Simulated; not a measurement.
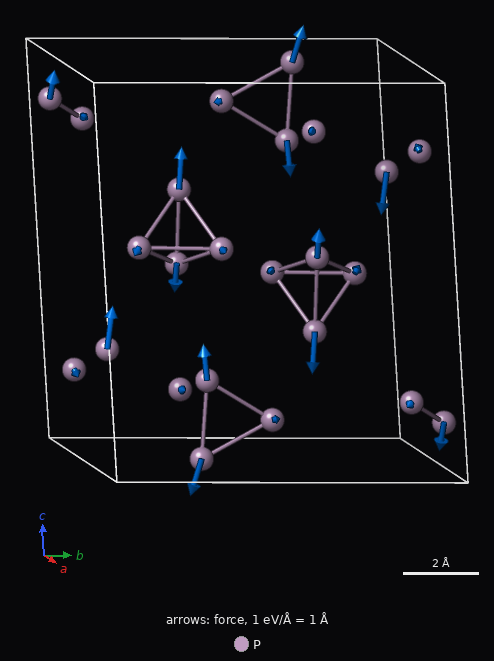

Starting geometry of solid P (a generated structure, set up in P-1) with the computed forces as blue arrows. Style: ball-and-stick. Shown: the cell of the calculation, slightly off an axis.

Method: DFT, PBE, plane-wave PAW, default files, scalar-relativistic, frozen cores.

Input
```yaml
crystal:
  lattice:
    - [5.503, 0.0, 0.0]
    - [-1.9932656975, 10.7000881363, 0.0]
    - [-1.8812344655, -1.265791174, 10.4644563484]
  atoms:
    - { symbol: P, position: [0.0774652601, -0.0090722636, 0.6756881485] }
    - { symbol: P, position: [0.9225347399, 1.0090722636, 0.3243118515] }
    - { symbol: P, position: [0.5856218677, 0.1789979396, 0.5409039629] }
    - { symbol: P, position: [0.4143781323, 0.8210020604, 0.4590960371] }
    - { symbol: P, position: [0.1715075132, 0.0509568667, 0.1894728141] }
    - { symbol: P, position: [0.8284924868, 0.9490431333, 0.8105271859] }
    - { symbol: P, position: [0.7783344684, 0.3781055472, 0.559892249] }
    - { symbol: P, position: [0.2216655316, 0.6218944528, 0.440107751] }
    - { symbol: P, position: [0.6904596044, 0.3030661573, 0.0243379899] }
    - { symbol: P, position: [0.3095403956, 0.6969338427, 0.9756620101] }
    - { symbol: P, position: [0.2386460186, 0.0141061297, 0.8756473741] }
    - { symbol: P, position: [0.7613539814, 0.9858938703, 0.1243526259] }
    - { symbol: P, position: [0.5021293297, 0.3179435809, 0.6777623154] }
    - { symbol: P, position: [0.4978706703, 0.6820564191, 0.3222376846] }
    - { symbol: P, position: [0.37323916, 0.3228474032, 0.4778842676] }
    - { symbol: P, position: [0.62676084, 0.6771525968, 0.5221157324] }
    - { symbol: P, position: [0.0785172127, 0.3666778236, 0.1300693873] }
    - { symbol: P, position: [0.9214827873, 0.6333221764, 0.8699306127] }
    - { symbol: P, position: [0.0078123538, 0.1456978962, 0.7997364168] }
    - { symbol: P, position: [0.9921876462, 0.8543021038, 0.2002635832] }
    - { symbol: P, position: [0.8028353212, 0.4899966899, 0.1347049794] }
    - { symbol: P, position: [0.1971646788, 0.5100033101, 0.8652950206] }
    - { symbol: P, position: [0.7633479972, 0.3178406045, 0.2288122027] }
    - { symbol: P, position: [0.2366520028, 0.6821593955, 0.7711877973] }
kpoints:
  mp_grid: { grid: [6, 3, 3] }
scf:
  occupations: { method: fermi_dirac, width: 0.02 }
hamiltonian:
  xc: pbe
  pseudopotentials: { kind: paw, frozen_core: stored }
output:
  forces: true
  stress: true
  populations: true
  efg: {}
relax:
  f_tol: 0.02
  max_steps: 60
```

Command:
```bash
dft run input.yaml --threads 4 --pin off --max-ram 8192MiB --backend cpu --events-out ev --progress --plain --runs-dir out
```

> What follows when this structure is relaxed?

It isn't relaxed: the largest force vector, on P atoms, is 1.19 eV/Å. The final displacements follow the starting forces only in part (cosine between the two patterns 0.30). The largest moves, 0.11 Å, are those of P13 and P14. P13 goes along [0 1 1]. The lattice vectors keep their values. Near-neighbour distances that change, for instance: P10–P24 2.142 → 2.208 Å, P13–P15 2.141 → 2.204 Å, P1–P6 2.179 → 2.208 Å, P10–P18 2.191 → 2.208 Å. The space group stays P-1 (No. 2). Over 3 accepted moves (4 points after the start) the energy falls by 8.5 meV per atom. The largest force component goes from 1.2 to 0.0087 eV/Å. The line search rejected the trial step at point 3 of the run, counted from 0. The run took 99 s on 4 threads of Intel(R) Xeon(R) Platinum 8488C (Sapphire Rapids), with other jobs on the host, peak memory 2.2 GiB.
